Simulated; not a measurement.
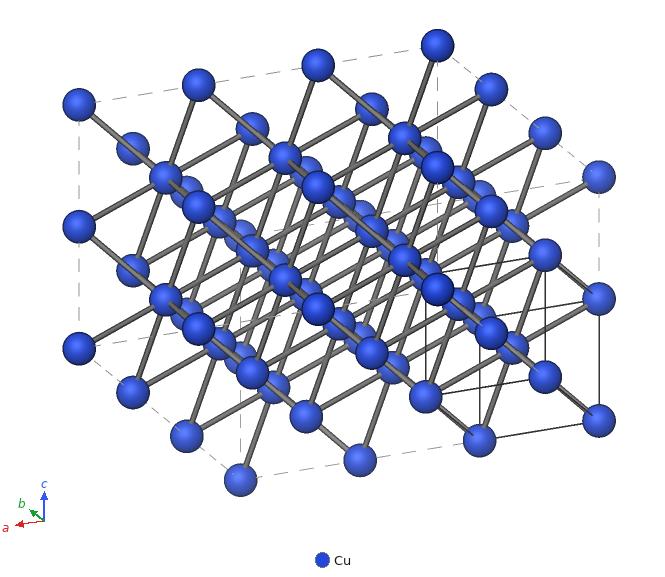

A ball-and-stick rendering, viewed from a general direction. Solid lines give the conventional unit cell, repeated here 3×3×2 times.

Cu, space group Im-3m (No. 229), a = 2.89 Å, b = 2.89 Å, c = 2.89 Å, α = 90.00°, β = 90.00°, γ = 90.00°.

Calculation details: DFT HSE06, scalar-relativistic, plane waves, PAW; a plane-wave cutoff of 600 eV, k-points about 0.31 Å⁻¹ apart, Gaussian smearing of 0.05 eV, no spin polarisation.

**What is the electronic character?**

No gap: in this calculation bands cross the Fermi level.

**What is the pressure at this volume?**

The computed pressure is 0.0 GPa, close to zero.

It goes back to a structure type filled with this element by a generator (whether the element takes this form wasn't checked). Earlier steps of the study may have refined or changed the cell and positions. A calculation with the program used it as input.

Run time: the HSE06 single point behind this needed 2.5 min on 4 threads (processor not recorded). The program was a development build.
